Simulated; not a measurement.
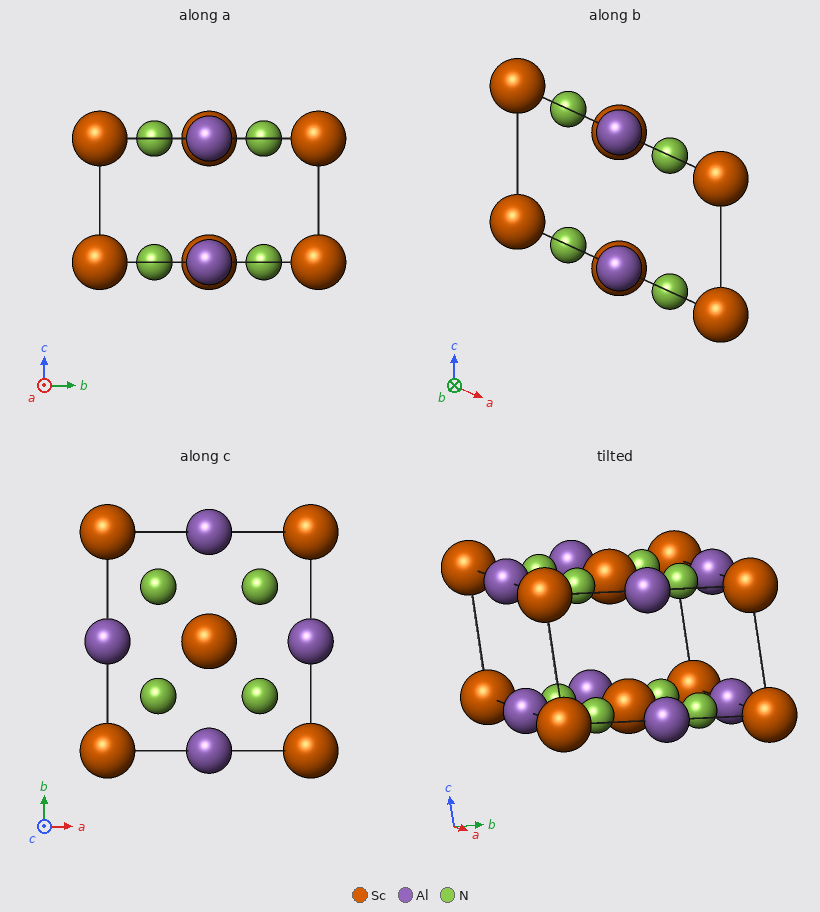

Structure drawing (spheres-only), viewed along the a axis, along the b axis, along the c axis and slightly off an axis. The parallelepiped is the conventional unit cell.

Lattice parameters: a = 5.864 Å, b = 5.741 Å, c = 3.569 Å, α = 90.00°, β = 114.58°, γ = 90.00°. Put a along x and b in the xy plane.

### Give the structure in the form of a POSCAR file.

```
Sc Al N
1.0
     5.864    0.000    0.000
     0.000    5.741    0.000
    -1.485    0.000    3.246
Sc Al N
2 2 4
Direct
  0.0000 0.0000 0.0000
  0.5000 0.5000 0.0000
  0.0000 0.5000 0.0000
  0.5000 0.0000 0.0000
  0.7500 0.2500 0.0000
  0.2500 0.2500 0.0000
  0.2500 0.7500 0.0000
  0.7500 0.7500 0.0000
```

Starting structure: a random cell made by a generator, so it need not be a real form of the compound. Earlier steps of the study, as a rule a relaxation of our own, may have changed the cell and positions, so they can lie some per cent off the listed ones. It went into a calculation with the program.

Cost: the PBE single point behind this (8 atoms in its input) needed 27 s of wall time on one thread of Intel Xeon at 2.5 GHz (Skylake/Cascade Lake), with a peak memory of 0.51 GiB. The host was shared, so the time is rough. The program was a development build.
